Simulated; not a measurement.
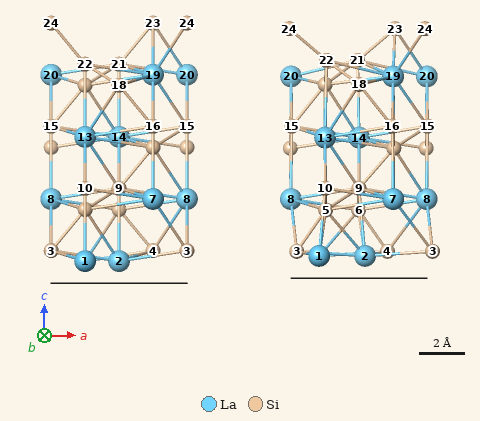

Two geometries of a slab of composition LaSi$_{2}$ (cut from the I4_1/amd phase), drawn at one scale. One is the start of a relaxation, the other its converged end. A ball-and-stick model of the cell of the calculation, outlined in the plane, without the vacuum (origin shifted), seen along the b axis.

Computed with DFT PBE, scalar-relativistic, plane waves, PAW. Set-up: plane-wave cutoff 420 eV; k-point mesh 6 × 5 × 1; occupations gaussian; smearing width 0.1 eV; no spin polarisation; dipole correction; atoms relaxed in a fixed cell; force threshold 0.02 eV/Å; at most 60 steps.

### Which of the two is the end point?

The right one is the relaxed one. The slab is the (1 1 2) face of LaSi2. After 5 accepted moves (6 points after the start) the energy has fallen by 0.945 eV per cell of the calculation. The largest force component goes from 1.1 to 0.0035 eV/Å. The line search rejected the trial step at point 3 of the run, counted from 0. The largest moves relative to the layer's centre, 0.36 Å, are those of La atoms. By element the largest moves are La 0.36 Å, Si 0.32 Å. The lattice vectors keep their values. Near-neighbour distances that change, for instance: La–Si 3.282 → 3.055 Å, La–Si 3.158 → 3.377 Å, La–Si 3.282 → 3.488 Å, La–Si 3.282 → 3.112 Å. Bond angles that change, for instance: La–Si–La 86.6° → 76.1°, Si–La–Si 101.0° → 111.5°, Si–La–Si 135.6° → 125.1°.

The PBE relaxation behind this (24 atoms in its input) took 3.6 min on 4 threads of Intel Xeon 6975P-C (Granite Rapids), with a peak memory of 3.1 GiB. Command: `dft run input.yaml --threads 4 --pin off --max-ram 10240MiB --backend cpu --events-out ev --progress --plain --runs-dir out`. The host was shared, and the program was a development build.
